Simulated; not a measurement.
**Run report: SnO, geometry relaxation (part 3 of 3)**

The same run, continued: SnO (F-43m, 2 atoms in the cell); DFT, PBE, plane waves, PAW, no spin polarisation; cutoff 420 eV, 10×10×10 k-mesh, Fermi–Dirac smearing of 0.02 eV. The structure was built on a prototype by a generator.

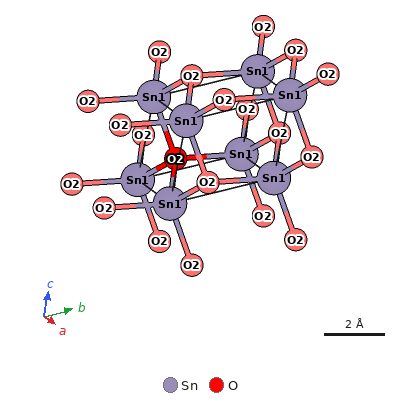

**Figure 1.** The geometry at step 8 of the log (ball-and-stick view of the cell of the calculation, seen slightly off an axis; neighbours outside the cell are drawn fainter; atoms are numbered from 1 in the order of the input).

```
basis re-selected at this cell: Δ(F+E_penalty+E_count) = -4.757e-4 eV, ΔP = -0.001 GPa vs the last step (what re-selecting the basis moved, of the pressure what is left beyond the Pulay correction that the steps carried, after the strain that the cell walked since its last selection, with what the two solves' SCF thresholds leave and, on support functions, any second-order correction that the steps lacked; it is no measure of the basis error at this ecutwfc). This SCF's stress stands 2.89e-3 GPa from its target on what of the cell is left free (relax.cell.stress_tol is 5.00e-2 GPa) and its largest allowed force component is 4.81e-16 eV/Å (relax.f_tol is 5.00e-3 eV/Å): within both
SCF converged after 6 iterations
Free energy (F): -6590.782871 eV
Harris-Foulkes:  -6590.782871 eV  (|F-HF|=0.00e0)
Internal energy: -6590.782274 eV  (E = F + TS)
E sigma→0 (E₀):  -6590.782573 eV
Entropy (-TS):   -0.000596 eV (-0.298 meV/atom)
Fermi energy:    8.077978 eV
--- Per-component energies (eV) ---
  E_band       = -125.589218
  E_kinetic    = 358.145074
  E_local      = -1359.526931  (includes V_loc(G=0)·N_el)
  E_nonlocal   = 15.112402
  E_hartree    = 717.797296
  E_xc         = -456.575695
  E_vxc        = -189.988684  (∫ρ·V_xc dr)
  E_paw        = -4290.412797  (= ΣΔE_a)
  E_vpaw       = -384.927939  (= ΣTr[D̂ρ^β])
  E_aug_tail   = 0.002330  (compensation charges beyond the density's cutoff)
  E_ewald      = -1575.323953
  E_smearing   = -0.000596  (= −TS)
  E_closure    = 0.000000  (closes the sum)
  Σ components = -6590.782871   (vs F -6590.782871, Δ=0.00e0)
--- Forces (eV/Å), atoms counted from 1 ---
  atom   1  Sn    -0.00000000     0.00000000     0.00000000
  atom   2  O      0.00000000    -0.00000000     0.00000000
  max |Σ_I F_I| component: 2.96e-16 eV/Å
--- Stress (GPa, compression-positive) ---
       -0.002894      -0.000000      -0.000000
       -0.000000      -0.002894      -0.000000
       -0.000000       0.000000      -0.002894
  P = ⅓ Tr σ = -0.0029 GPa (-0.029 kbar)
--- Band table (eV; the first three rows and the last of 47) ---
  k-point 0: bands = ["-13.5723", "-13.5723", "-13.5723", "-13.5342", "-13.5342", "-10.5477", "1.8760", "4.6542", "4.6542", "4.6542", "12.5304", "12.5304", "12.5304", "16.9706"]
  k-point 1: bands = ["-13.5825", "-13.5697", "-13.5697", "-13.5340", "-13.5340", "-10.4984", "1.6981", "4.6115", "4.6115", "4.8217", "11.9588", "12.5782", "12.5782", "17.5689"]
  k-point 2: bands = ["-13.6085", "-13.5643", "-13.5643", "-13.5322", "-13.5322", "-10.3663", "1.2851", "4.5038", "4.5038", "5.1860", "10.9890", "12.6689", "12.6689", "17.4546"]
  k-point 46: bands = ["-13.7048", "-13.5498", "-13.5435", "-13.5238", "-13.5139", "-9.8253", "0.6370", "3.1829", "3.2082", "8.1143", "9.1552", "11.0974", "12.5904", "15.6471"]
--- Relaxed structure (11 steps of the walk, 11 accepted, 3 SCFs on fresh bases) ---
  F+E_penalty+E_count = -6590.78287073 eV   max|allowed force component| = 4.811e-16 eV/Å   (the final SCF, on the basis selected at the relaxed cell)
  cell:  # Å, volume = 41.0786 Å³
    - [-1.2464372632607288e-32, 2.738599546467339, 2.738599546467339]
    - [2.738599546467339, -1.6742427932255109e-31, 2.738599546467339]
    - [2.738599546467339, 2.738599546467339, -2.0846750188379473e-31]
  atoms:
    - { symbol: Sn, position: [5.257883700588227e-32, -4.976897638806689e-32, -4.9109112346205726e-32] }
    - { symbol: O, position: [0.25, 0.25, 0.25] }
```

File rho_z.tsv:
```
# z_ang	rho[e/angstrom^3]
# format = dft-planar-average/11
# lattice	-0.000000000	2.738599546	2.738599546
# lattice	2.738599546	-0.000000000	2.738599546
# lattice	2.738599546	2.738599546	-0.000000000
# sites	2
# site	50	-0.000000000	0.000000000	0.000000000
# site	8	1.369299773	1.369299773	1.369299773
0.000000	1.068326e0
0.143443	1.054492e0
0.286886	9.749622e-1
0.430329	8.802725e-1
0.573773	8.076819e-1
0.717216	7.611604e-1
0.860659	7.219506e-1
1.004102	6.686626e-1
1.147545	5.891064e-1
1.290988	4.843116e-1
1.434431	3.689568e-1
1.577874	2.649744e-1
1.721318	1.872965e-1
1.864761	1.361084e-1
2.008204	1.043494e-1
2.151647	8.651602e-2
2.295090	7.931017e-2
2.438533	8.088467e-2
2.581976	9.151295e-2
2.725420	1.137087e-1
2.868863	1.529195e-1
3.012306	2.180207e-1
3.155749	3.192776e-1
3.299192	4.631820e-1
3.442635	6.436832e-1
3.586078	8.340363e-1
3.729521	9.898690e-1
```

File v_z.tsv:
```
# z_ang	v_es[eV]	v_tot[eV]
# format = dft-planar-average/11
# xc	pbe
# density_cutoff_ev	1680
# datasets	Sn=:simpson_from_first_knot:soft	O=:simpson_from_first_knot:soft
# lattice	-0.000000000	2.738599546	2.738599546
# lattice	2.738599546	-0.000000000	2.738599546
# lattice	2.738599546	2.738599546	-0.000000000
# sites	2
# site	50	-0.000000000	0.000000000	0.000000000
# site	8	1.369299773	1.369299773	1.369299773
0.000000	6.681430e0	-5.906236e0
0.143443	6.182668e0	-6.636727e0
0.286886	4.878328e0	-7.969823e0
0.430329	3.309373e0	-9.374102e0
0.573773	1.987625e0	-1.035840e1
0.717216	1.217313e0	-1.068747e1
0.860659	1.229393e0	-1.017686e1
1.004102	2.058855e0	-8.827558e0
1.147545	3.486028e0	-6.865236e0
1.290988	5.149975e0	-4.608612e0
1.434431	6.739808e0	-2.369273e0
1.577874	8.192201e0	-2.232614e-1
1.721318	9.460462e0	1.740280e0
1.864761	1.019041e1	3.081937e0
2.008204	1.031246e1	3.677559e0
2.151647	1.017832e1	3.779117e0
2.295090	9.839887e0	3.449738e0
2.438533	9.299129e0	2.876288e0
2.581976	8.498998e0	1.955026e0
2.725420	7.425924e0	5.155338e-1
2.868863	6.267157e0	-1.192683e0
3.012306	5.337466e0	-2.806498e0
3.155749	4.870326e0	-4.093096e0
3.299192	4.934447e0	-4.909790e0
3.442635	5.401425e0	-5.321169e0
3.586078	6.033665e0	-5.482125e0
3.729521	6.527279e0	-5.618625e0
```

Trajectory as extended XYZ (Å, eV, eV/Å), 14 frames, from step=1 to step=14:
```
2
Lattice="0.0000 2.2133 2.2133 2.2133 0.0000 2.2133 2.2133 2.2133 0.0000" Properties=species:S:1:pos:R:3:forces:R:3 step=1 energy=-6586.06115 pressure_GPa=139.97
Sn    0.0000    0.0000    0.0000    0.0000   0.0000   0.0000
O     1.1067    1.1067    1.1067    0.0000   0.0000   0.0000
2
Lattice="0.0000 2.3212 2.3212 2.3212 0.0000 2.3212 2.3212 2.3212 0.0000" Properties=species:S:1:pos:R:3:forces:R:3 step=2 energy=-6588.22187 pressure_GPa=76.05
Sn    0.0000    0.0000    0.0000    0.0000   0.0000   0.0000
O     1.1606    1.1606    1.1606    0.0000   0.0000   0.0000
2
Lattice="0.0000 2.4291 2.4291 2.4291 0.0000 2.4291 2.4291 2.4291 0.0000" Properties=species:S:1:pos:R:3:forces:R:3 step=3 energy=-6589.46303 pressure_GPa=38.29
Sn    0.0000    0.0000    0.0000    0.0000   0.0000   0.0000
O     1.2146    1.2146    1.2146    0.0000   0.0000   0.0000
2
Lattice="0.0000 2.5398 2.5398 2.5398 0.0000 2.5398 2.5398 2.5398 0.0000" Properties=species:S:1:pos:R:3:forces:R:3 step=4 energy=-6590.07540 pressure_GPa=12.30
Sn    0.0000    0.0000    0.0000    0.0000   0.0000   0.0000
O     1.2699    1.2699    1.2699    0.0000   0.0000   0.0000
2
Lattice="0.0000 2.5996 2.5996 2.5996 0.0000 2.5996 2.5996 2.5996 0.0000" Properties=species:S:1:pos:R:3:forces:R:3 step=5 energy=-6590.15958 pressure_GPa=0.43
Sn    0.0000    0.0000    0.0000    0.0000   0.0000   0.0000
O     1.2998    1.2998    1.2998    0.0000   0.0000   0.0000
2
Lattice="0.0000 2.6019 2.6019 2.6019 0.0000 2.6019 2.6019 2.6019 0.0000" Properties=species:S:1:pos:R:3:forces:R:3 step=6 energy=-6590.15943 pressure_GPa=0.00
Sn    0.0000    0.0000    0.0000    0.0000   0.0000   0.0000
O     1.3010    1.3010    1.3010    0.0000   0.0000   0.0000
2
Lattice="0.0000 2.6019 2.6019 2.6019 0.0000 2.6019 2.6019 2.6019 0.0000" Properties=species:S:1:pos:R:3:forces:R:3 step=7 energy=-6590.58749 pressure_GPa=12.20
Sn    0.0000    0.0000    0.0000    0.0000   0.0000   0.0000
O     1.3010    1.3010    1.3010    0.0000   0.0000   0.0000
2
Lattice="0.0000 2.6673 2.6673 2.6673 0.0000 2.6673 2.6673 2.6673 0.0000" Properties=species:S:1:pos:R:3:forces:R:3 step=8 energy=-6590.72407 pressure_GPa=5.40
Sn    0.0000    0.0000    0.0000    0.0000   0.0000   0.0000
O     1.3336    1.3336    1.3336    0.0000   0.0000   0.0000
2
Lattice="0.0000 2.7242 2.7242 2.7242 0.0000 2.7242 2.7242 2.7242 0.0000" Properties=species:S:1:pos:R:3:forces:R:3 step=9 energy=-6590.75659 pressure_GPa=0.72
Sn    0.0000    0.0000    0.0000    0.0000   0.0000   0.0000
O     1.3621    1.3621    1.3621    0.0000   0.0000   0.0000
2
Lattice="0.0000 2.7334 2.7334 2.7334 0.0000 2.7334 2.7334 2.7334 0.0000" Properties=species:S:1:pos:R:3:forces:R:3 step=10 energy=-6590.75513 pressure_GPa=0.04
Sn    0.0000    0.0000    0.0000    0.0000   0.0000   0.0000
O     1.3667    1.3667    1.3667    0.0000   0.0000   0.0000
2
Lattice="0.0000 2.7334 2.7334 2.7334 0.0000 2.7334 2.7334 2.7334 0.0000" Properties=species:S:1:pos:R:3:forces:R:3 step=11 energy=-6590.78266 pressure_GPa=0.31
Sn    0.0000    0.0000    0.0000    0.0000   0.0000   0.0000
O     1.3667    1.3667    1.3667    0.0000   0.0000   0.0000
2
Lattice="0.0000 2.7377 2.7377 2.7377 0.0000 2.7377 2.7377 2.7377 0.0000" Properties=species:S:1:pos:R:3:forces:R:3 step=12 energy=-6590.78247 pressure_GPa=0.05
Sn    0.0000    0.0000    0.0000    0.0000   0.0000   0.0000
O     1.3689    1.3689    1.3689    0.0000   0.0000   0.0000
2
Lattice="0.0000 2.7386 2.7386 2.7386 0.0000 2.7386 2.7386 2.7386 0.0000" Properties=species:S:1:pos:R:3:forces:R:3 step=13 energy=-6590.78240 pressure_GPa=-0.00
Sn    0.0000    0.0000    0.0000    0.0000   0.0000   0.0000
O     1.3693    1.3693    1.3693    0.0000   0.0000   0.0000
2
Lattice="0.0000 2.7386 2.7386 2.7386 0.0000 2.7386 2.7386 2.7386 0.0000" Properties=species:S:1:pos:R:3:forces:R:3 step=14 energy=-6590.78287 pressure_GPa=-0.00
Sn    0.0000    0.0000    0.0000    0.0000   0.0000   0.0000
O     1.3693    1.3693    1.3693    0.0000   0.0000   0.0000
```

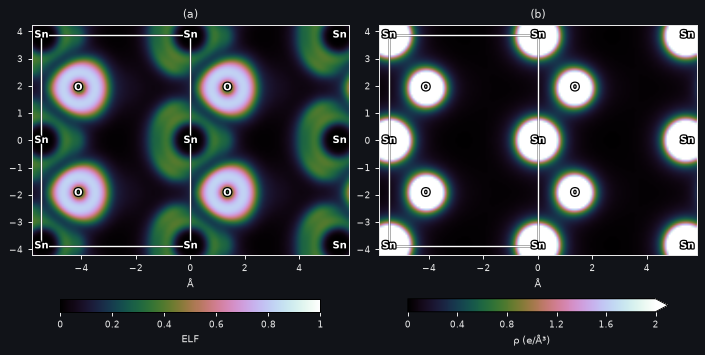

**Figure 2.** (a) ELF; (b) valence charge density (pseudo) on the (101) plane of the conventional cell. The plane passes through Sn and O nuclei. Sn–O (2.37 Å): ρ at the midpoint is about 0.37 e/Å³; the ELF is about 0.20 at the midpoint. Away from the nuclei the density in this plane falls to 0.01 e/Å³ at its lowest. The fields are those of the smooth PAW valence density.

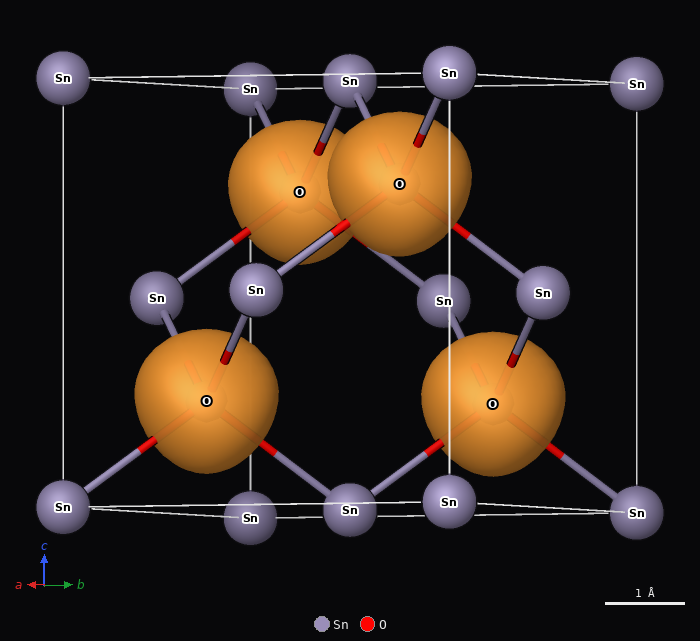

**Figure 3.** Isosurface of the electron localisation function at 0.6 (orange), seen at an oblique angle. Core shells and regions of very low density are left out. Sticks mark near contacts. The outline is the cell set on symmetry axes. Along the contacts the grid gives the following. Sn–O (2.37 Å): the ELF is about 0.20 at the midpoint.

This output came from the following input.

Input file:
```yaml
crystal:
  lattice:
    - [0.0, 2.213329992, 2.213329992]
    - [2.213329992, 0.0, 2.213329992]
    - [2.213329992, 2.213329992, 0.0]
  atoms:
    - { symbol: Sn, position: [0.0, 0.0, 0.0] }
    - { symbol: O, position: [0.25, 0.25, 0.25] }
kpoints:
  mp_grid: { grid: [10, 10, 10] }
hamiltonian:
  xc: pbe
scf:
  occupations: { method: fermi_dirac, width: 0.02 }
relax:
  f_tol: 0.005
  cell: {}
output:
  write_density: true
  write_potential: true
  elf: true
  volumetric_format: npy
```

Run as:
```bash
dft run input.yaml --threads 2 --pin off --max-ram 2211MiB --backend cpu --events-out ev --progress --plain --runs-dir out
```

Summary:

- outcome: converged
- space group (tolerance 0.01 Å): F-43m (216)
- electrons treated: 20
- free energy: −6590.7829 eV
- Fermi energy: 8.078 eV
- band gap: none (metallic)
- pressure: 0.00 GPa
- final volume: 41.08 Å³
- largest force (length of the vector) at the end: under 0.001 eV/Å
- final cell: a = 3.873 Å, b = 3.873 Å, c = 3.873 Å, α = 60.00°, β = 60.00°, γ = 60.00°
- hardware: 2 threads of Arm Neoverse N1, 98 GiB of memory available, shared host
- wall time: 29 s (CPU time 55 s)
- peak memory: 0.35 GiB
